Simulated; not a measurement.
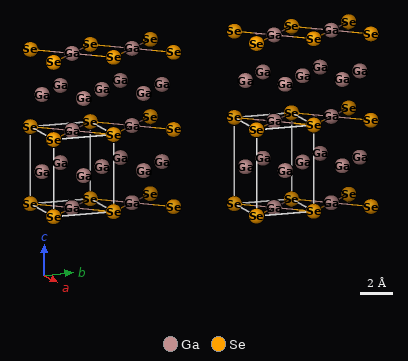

Two geometries of solid Ga₃Se (a generated structure, set up in P4/mmm) (coarse preliminary run), drawn at one scale. One is the start of a relaxation, the other its converged end. A ball-and-stick model of the cell of the calculation, repeated 1 × 2 × 2 with one cell outlined, seen slightly off an axis.

Theory: DFT PBE, scalar-relativistic, plane waves, PAW. Settings: plane-wave cutoff 420 eV; k-point mesh 4 × 4 × 4; occupations gaussian; smearing width 0.1 eV; no spin polarisation; cell and atoms relaxed; force threshold 0.04 eV/Å; at most 70 steps.

Which of the two is the end point?

The left one is the relaxed one. The atoms keep their places relative to the cell (all moves are under 0.005 Å). The volume changes by −1.6 %, with a = b 3.909 → 4.100 Å (+4.9 %), c 5.631 → 5.035 Å (−10.6 %). Some distances before and after: Ga–Se 2.764 → 2.899 Å. The space group stays P4/mmm (No. 123). After 4 accepted moves (5 points after the start) the energy has fallen by 32.4 meV per atom. All forces vanish by symmetry, so only the cell relaxes. The pressure goes from 0.57 to 0.04 GPa. The SCF was repeated once at an unchanged geometry on a basis and grid sized afresh for the cell, which shifted the energy by 0.1 meV per atom at most.

Limits of the set-up: the k-point mesh may be coarse for a cell with partly filled bands.

The PBE cell relaxation behind this (4 atoms in its input) took 11 s on one thread of Intel Xeon 6975P-C (Granite Rapids), with a peak memory of 0.44 GiB. The command was `dft run input.yaml --threads 1 --pin off --max-ram 2560MiB --backend cpu --events-out ev --progress --plain --runs-dir out`. The host was shared, so the time is rough. The program was a development build.
